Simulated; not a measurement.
System: CsCl-type NaCl, space group Pm-3m (No. 221), 2 atoms in the cell, relaxed with r2SCAN; cubic a = 3.460 Å. Starting point: PBE, built-in PAW set, no spin polarisation, no spin-orbit coupling, 4×4×4 k mesh, 420 eV cutoff, fixed occupations. Many-body step: G0W0 with empty bands 306, screening cutoff 220 eV and frequency treatment contour deformation.

In PBE the smallest gap over these k points is 4.10 eV, with direct gaps of 4.62 eV at Γ, 5.52 eV at M and 7.30 eV at X.

What does G0W0 give?

Answer. Over the k points that were corrected, the smallest gap goes from 4.10 eV in PBE (M to Γ) to 6.70 eV in G0W0 (M to Γ), a change of +2.60 eV (+64 %). Counted from the valence top, the lowest empty level moves by +2.60 eV at Γ, +2.73 eV at M and +2.71 eV at X; over the 8 points that were corrected the shifts run from +2.60 to +2.84 eV: a spread of 0.24 eV on a mean of 2.74 eV, so one scissor shift describes this level only roughly. The top filled level also moves against the valence top, by −0.17 eV at R. Down to 2.4 eV under the top, the filled levels drop by about 0.08 eV more for each eV of depth, so the valence band is stretched by about 8 %.

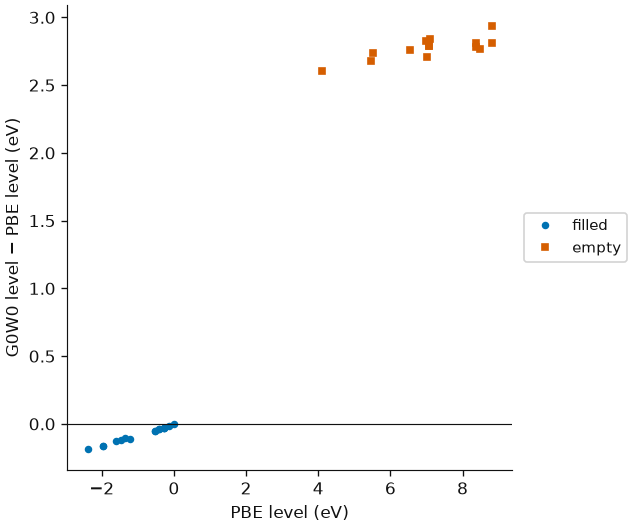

Change of each level from PBE to G0W0 against its PBE energy, both sets counted from their own valence top.

| k point | PBE direct gap (eV) | G0W0 direct gap (eV) |
| --- | --- | --- |
| Γ | 4.62 | 7.28 |
| M | 5.52 | 8.25 |
| X | 7.30 | 10.04 |

The k mesh is coarse (spacing up to 0.45 Å⁻¹), so the values aren't converged. The usual form of NaCl is rocksalt. Bands, cutoffs and mesh are finite, so these values aren't at the basis limit.

The run behind this (2 atoms in its input) took 26 s on 2 threads (processor not recorded). Launch command: `dft run input.yaml --threads 2 --pin off --max-ram 2211MiB --backend cpu --events-out ev --progress --plain --runs-dir out`. The program was a development build.
